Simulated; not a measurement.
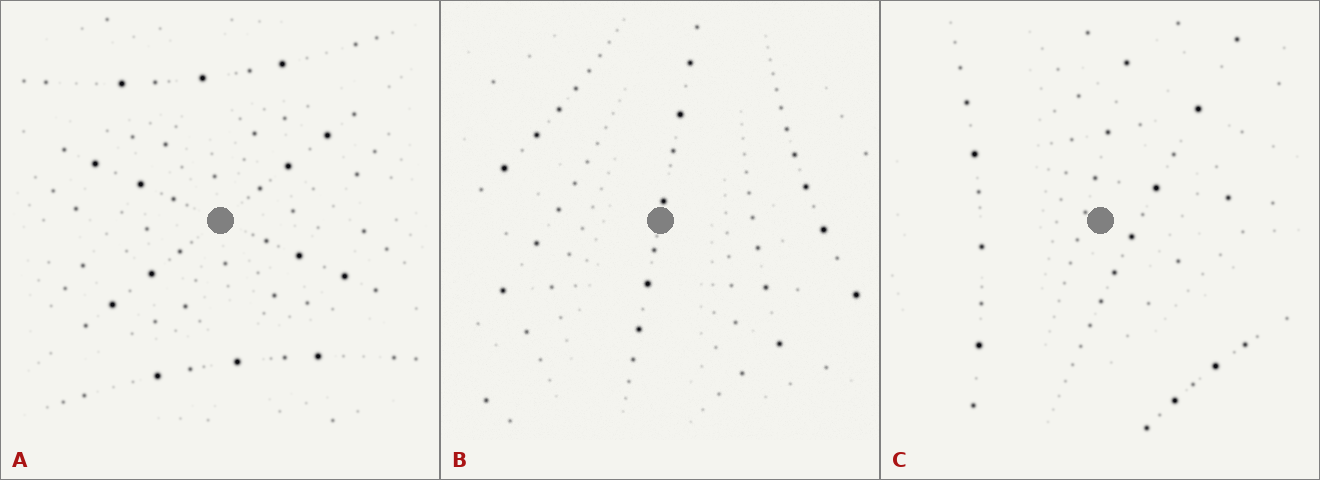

Simulated back-reflection Laue patterns (white X-rays, 0.45 to 2.2 Å, flat plate covering ±45° about the beam, kinematic intensities, seen from the source). Crystal: Mo, space group Fddd (No. 70), a = 2.607 Å, b = 5.340 Å, c = 8.798 Å. Structure: the end point of a relaxation with DFT, LDA (PW92), plane waves (420 eV) with PAW, scalar-relativistic; the starting structure was generated, so it need not be a known form of this composition.

The directions [011], [100], [111] point towards the source, in some order. Which is which?

Answer. A: [100], symmetry 2mm (a twofold axis with two mirror lines). B: [011], symmetry m (one mirror line). C: [111], symmetry 1 (no symmetry). The Laue class is mmm.

Timing: the run behind this (2 atoms in its input) took 87 s of wall time on 2 threads (processor not recorded). The program was a development build.
